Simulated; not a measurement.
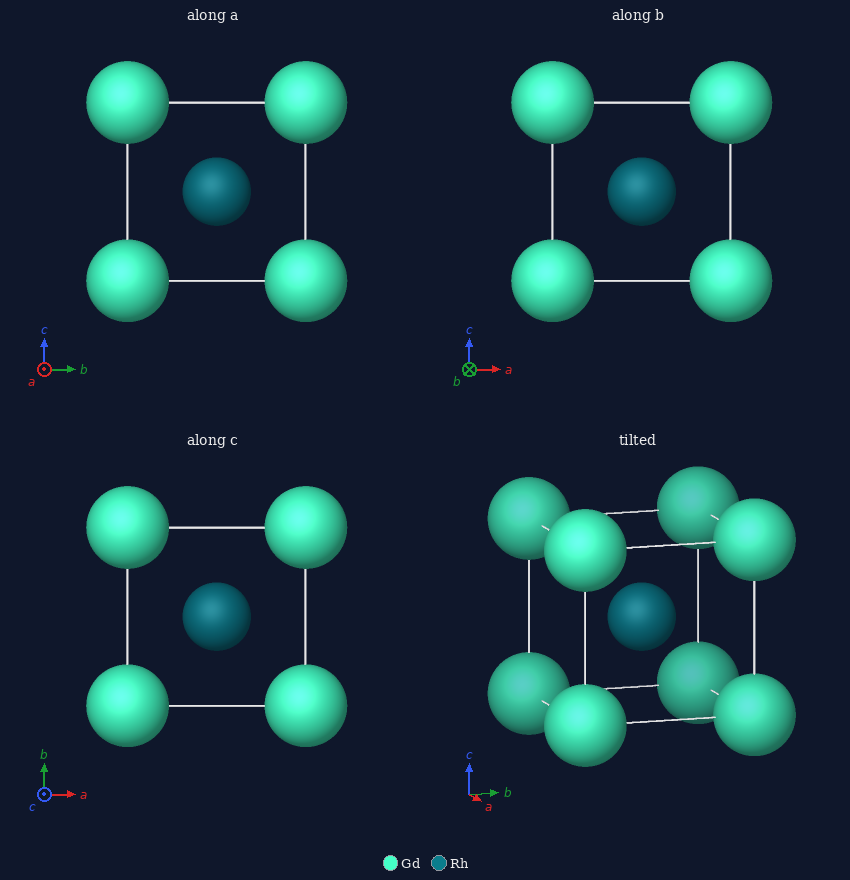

An orthographic spheres-only view of the structure, along the a axis, along the b axis, along the c axis and slightly off an axis. The conventional unit cell is drawn as a box.

Lattice parameters: a = 3.435 Å, b = 3.435 Å, c = 3.435 Å, α = 90.00°, β = 90.00°, γ = 90.00°. Put a along x and b in the xy plane.

From the views, write a POSCAR file.

```
Gd Rh
1.0
     3.435    0.000    0.000
     0.000    3.435    0.000
     0.000    0.000    3.435
Gd Rh
1 1
Direct
  0.0000 0.0000 0.0000
  0.5000 0.5000 0.5000
```

Origin of the cell: a structure type known for this compound. Earlier steps of the study may have refined or changed the cell and positions. A calculation with the program used it as input.

The LDA+U single point behind this (2 atoms in its input) needed 91 s of wall time on 4 threads of Intel Xeon 6975P-C (Granite Rapids), with a peak memory of 2.9 GiB. The host was shared, so the time is rough. The program was a development build.
